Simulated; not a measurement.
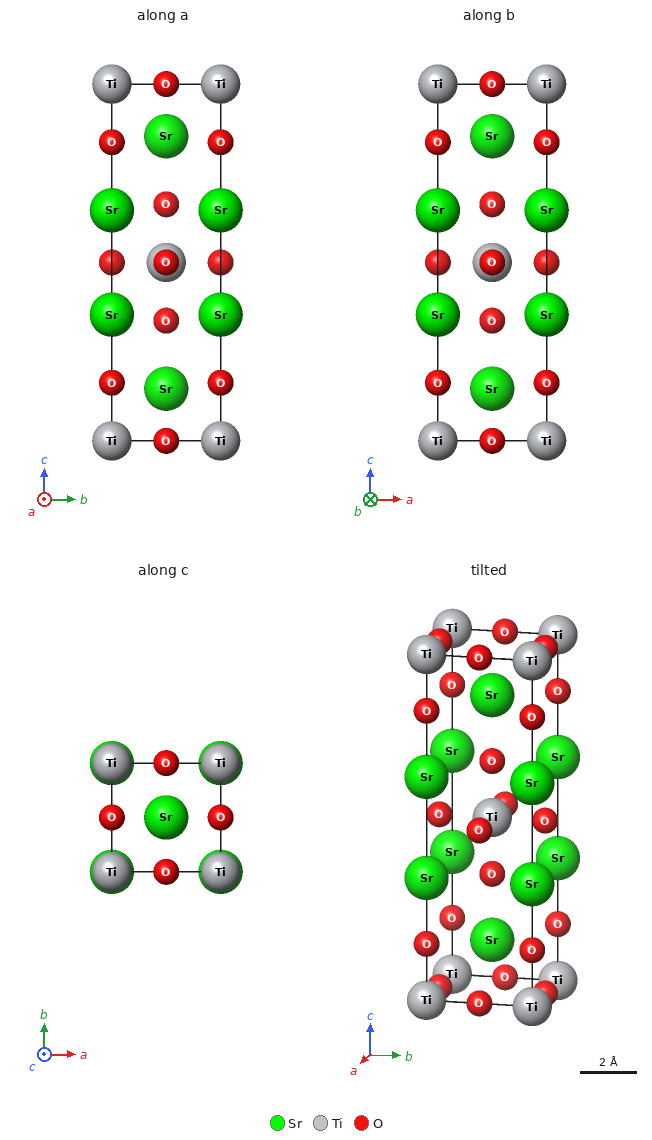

Structure drawing (spheres-only), viewed along the a axis, along the b axis, along the c axis and slightly off an axis. Thin lines show the conventional unit cell, with boundary atoms drawn in all their periodic places.

Lattice parameters: a = 3.9010 Å, b = 3.9010 Å, c = 12.8004 Å, α = 90.000°, β = 90.000°, γ = 90.000°.

Express the structure as a CIF with its space group and independent sites, with free fractional coordinates to two decimals.

```cif
data_structure
_symmetry_space_group_name_H-M 'I 4/m m m'
_symmetry_Int_Tables_number 139
_cell_length_a 3.9010
_cell_length_b 3.9010
_cell_length_c 12.8004
_cell_angle_alpha 90.000
_cell_angle_beta 90.000
_cell_angle_gamma 90.000
_cell_volume 194.79
loop_
_atom_site_label
_atom_site_type_symbol
_atom_site_symmetry_multiplicity
_atom_site_Wyckoff_symbol
_atom_site_fract_x
_atom_site_fract_y
_atom_site_fract_z
_atom_site_occupancy
Sr1 Sr 4 e 0.00 0.00 0.35 1
Ti1 Ti 2 a 0.00 0.00 0.00 1
O1 O 4 c 0.00 0.50 0.00 1
O2 O 4 e 0.00 0.00 0.16 1
```

The structure is a generated cell, made by putting these elements into a known structure type (the compound may or may not exist in this form); no relaxation was done. It went into a calculation with the program.

At this level of theory the cell isn't at rest (stretched, at -5 GPa and force components up to 1.2 eV/Å), so its distances can differ from those at equilibrium, the more so the softer the solid.

Time and hardware: the run behind this (7 atoms in its input) needed 78 s (wall time) on one thread (processor not recorded). The program was a development build.
